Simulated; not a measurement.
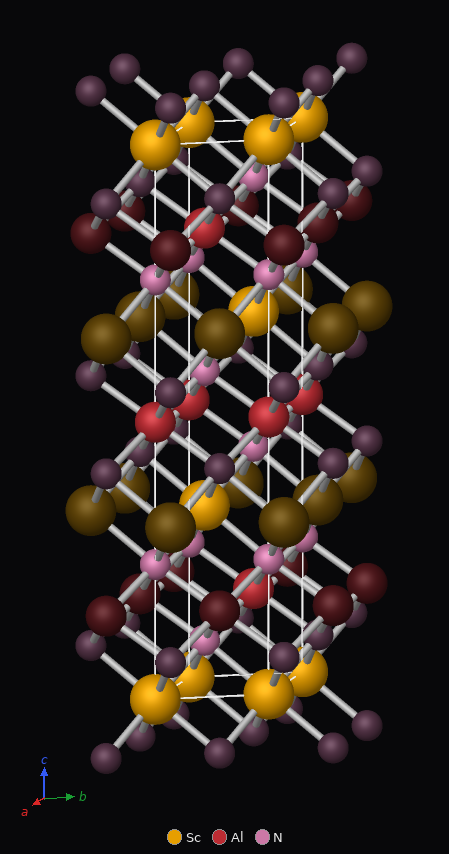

Structure drawing (ball-and-stick), viewed slightly off an axis. The lines enclose the conventional unit cell; boundary atoms appear with their images. The first bonded neighbours in the surrounding cells are also shown, in fainter colours.

ScAlN2, α-NaFeO₂ type, space group R-3m (No. 166), a = 3.037 Å, b = 3.037 Å, c = 14.746 Å, α = 90.00°, β = 90.00°, γ = 120.00°. Origin of the cell: a structure type filled with these elements by a generator (whether the compound takes this form wasn't checked). Earlier steps of the study, as a rule a relaxation of our own, may have changed the cell and positions, so they can lie some per cent off the listed ones. It went into a calculation with the program.

This one geometry was computed with an electronic-structure code (DFT, plane waves, PAW) at four levels of theory: r2SCAN, PBE, HSE06 and PBE0. It was relaxed beforehand with r2SCAN.

> Which level gives the highest pressure at this volume, and what does that say about its equilibrium volume?

Highest: PBE (3.6 GPa), which points to the largest equilibrium volume. Lowest, with the smallest volume: HSE06 (-1.6 GPa) and PBE0 (-1.6 GPa). Levels within 0.5 GPa of each other can't be told apart.

> How does the band gap change with the level of theory?

PBE: a gap of 0.76 eV, indirect; r2SCAN: a gap of 1.18 eV, indirect; HSE06: a gap of 1.90 eV, indirect; PBE0: a gap of 2.60 eV, indirect.

> Collect the results in a table.

| level | cutoff (eV) | k-mesh of the run's cell | gap (eV) | pressure (GPa) |
| --- | --- | --- | --- | --- |
| r2SCAN | 500 | 10×10×10 | 1.18 | 0.0 |
| PBE | 420 | 10×10×10 | 0.76 | 3.6 |
| HSE06 | 420 | 6×6×6 | 1.90 | -1.6 |
| PBE0 | 420 | 6×6×6 | 2.60 | -1.6 |

Gaps are taken on the k-mesh, the band path or extra points of each run.

Wall-clock times with 4 atoms in the input: PBE band structure, 2.6 s; r2SCAN single point, 5.5 s; HSE06 single point, 88 s; PBE0 single point, 94 s. They ran on 2 threads of Arm Neoverse V2. Launch command: `dft run input.yaml --threads 2 --pin off --max-ram 2211MiB --backend cpu --events-out ev --progress --plain --runs-dir out`. The times give a sense of scale, and aren't a controlled comparison. The hosts were shared, so the times are rough. The program was a development build.
